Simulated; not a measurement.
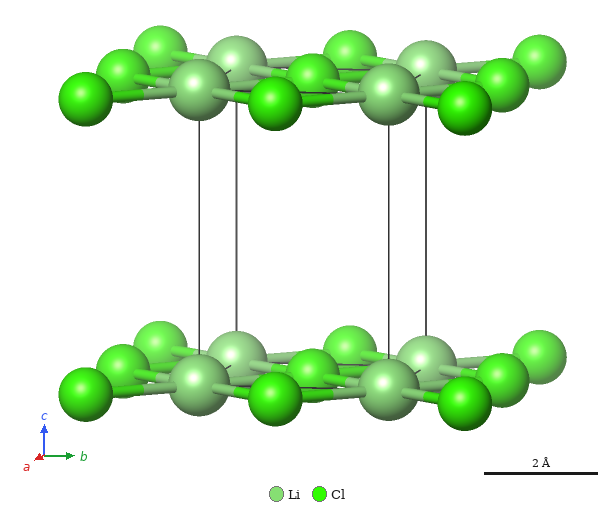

Ball-and-stick model, viewed slightly off an axis. Thin lines show the simulation cell, with boundary atoms drawn in all their periodic places. Atoms just outside the outline that bond to atoms inside are added.

The calculation's input:
```yaml
crystal:
  lattice:
    - [3.4326199224, 0.0, 0.0]
    - [0.0, 3.4326199224, 0.0]
    - [0.0, 0.0, 5.2863800511]
  atoms:
    - { symbol: Li, position: [0.0, 0.0, 0.0] }
    - { symbol: Cl, position: [0.5, 0.5, 0.0] }
basis:
  ecutwfc: 420
kpoints:
  mp_grid: { grid: [8, 8, 4] }
  band_path:
    path:
      - [[0.0, 0.0, 0.0], [0.0, 0.5, 0.0], [0.5, 0.5, 0.0], [0.0, 0.0, 0.0], [0.0, 0.0, 0.5], [0.0, 0.5, 0.5], [0.5, 0.5, 0.5], [0.0, 0.0, 0.5]]
      - [[0.0, 0.5, 0.0], [0.0, 0.5, 0.5]]
      - [[0.5, 0.5, 0.0], [0.5, 0.5, 0.5]]
    npoints: 14
hamiltonian:
  xc: pbe
scf:
  occupations: { method: gaussian, width: 0.02 }
  n_extra_bands: 6
output:
  forces: true
  stress: true
  eigenvalues: true
  populations: true
  dos: { projected: true, de: 0.02, nscf_kmesh: { grid: [12, 12, 6] } }
  bader: true
  write_density: true
  write_potential: true
  elf: true
  volumetric_format: npy
```
Run as:
```sh
dft run input.yaml --threads 1 --pin off --max-ram 2048MiB --backend cpu --events-out ev --progress --plain --runs-dir out
```

The calculation: DFT PBE, scalar-relativistic, plane waves, PAW, with a 420 eV plane-wave basis, k-grid 8×8×4, Gaussian smearing of 0.02 eV, no spin polarisation.

### List the Bader charges.

Li +0.90 e; Cl -0.90 e.

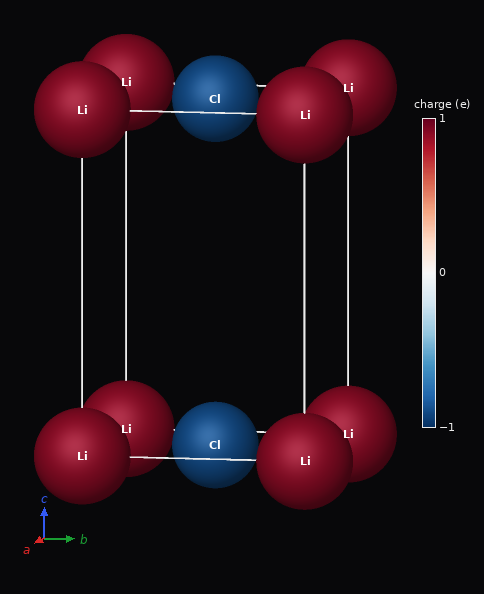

The atoms coloured by those charges.

The structure comes from a structure type filled with these elements by a generator (whether the compound takes this form wasn't checked). Earlier steps of the study may have refined or changed the cell and positions. It was run through an electronic-structure code as a DFT input.

Time and hardware: the PBE single point behind this (2 atoms in its input) needed 15 s of wall time on one thread of Arm Neoverse V1, with a peak memory of 0.33 GiB. The host was shared with other jobs. The program was a development build.
